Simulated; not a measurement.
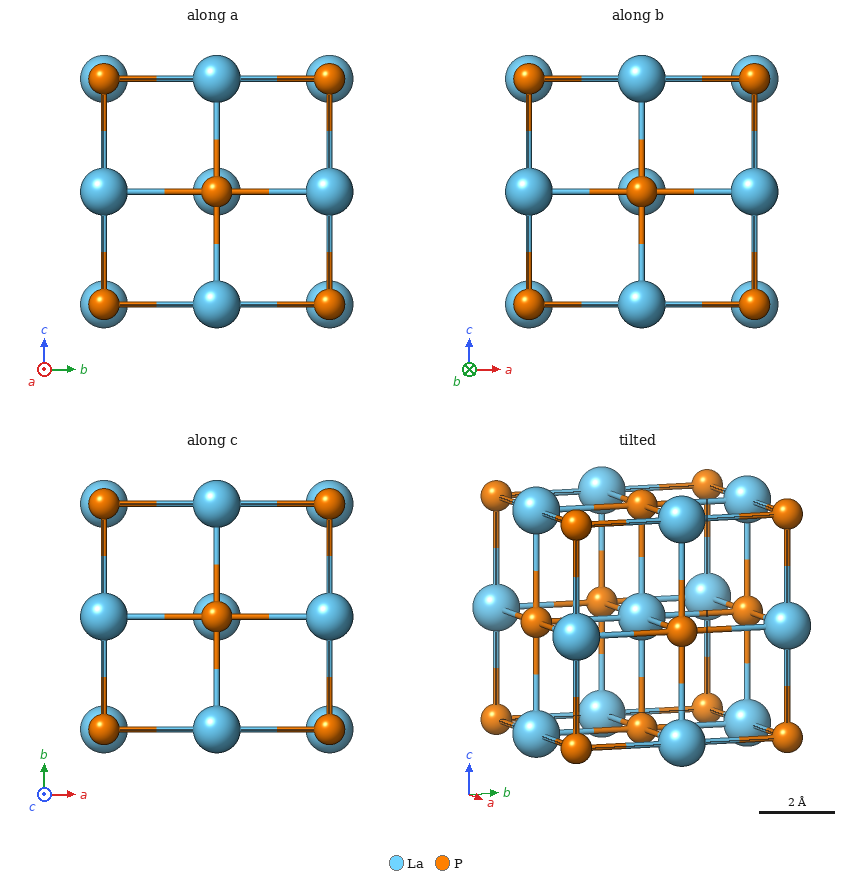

Structure drawing (ball-and-stick), viewed along the a axis, along the b axis, along the c axis and slightly off an axis. The parallelepiped is the conventional unit cell.

Lattice parameters: a = 6.071 Å, b = 6.071 Å, c = 6.071 Å, α = 90.00°, β = 90.00°, γ = 90.00°. Put a along x and b in the xy plane.

Write down what is shown as a POSCAR file.

Answer.
```
La P
1.0
     6.071    0.000    0.000
     0.000    6.071    0.000
     0.000    0.000    6.071
La P
4 4
Direct
  0.5000 0.0000 0.0000
  0.5000 0.5000 0.5000
  0.0000 0.0000 0.5000
  0.0000 0.5000 0.0000
  0.0000 0.0000 0.0000
  0.0000 0.5000 0.5000
  0.5000 0.0000 0.5000
  0.5000 0.5000 0.0000
```

The starting point was a structure type filled with these elements by a generator (whether the compound takes this form wasn't checked). It is drawn as it came out of a relaxation with DFT r2SCAN, scalar-relativistic, plane waves, PAW.

The r2SCAN cell relaxation behind this (2 atoms in its input) took 5.7 s on 2 threads of Arm Neoverse V2, with a peak memory of 0.52 GiB. The host was shared with other jobs. The program was a development build.
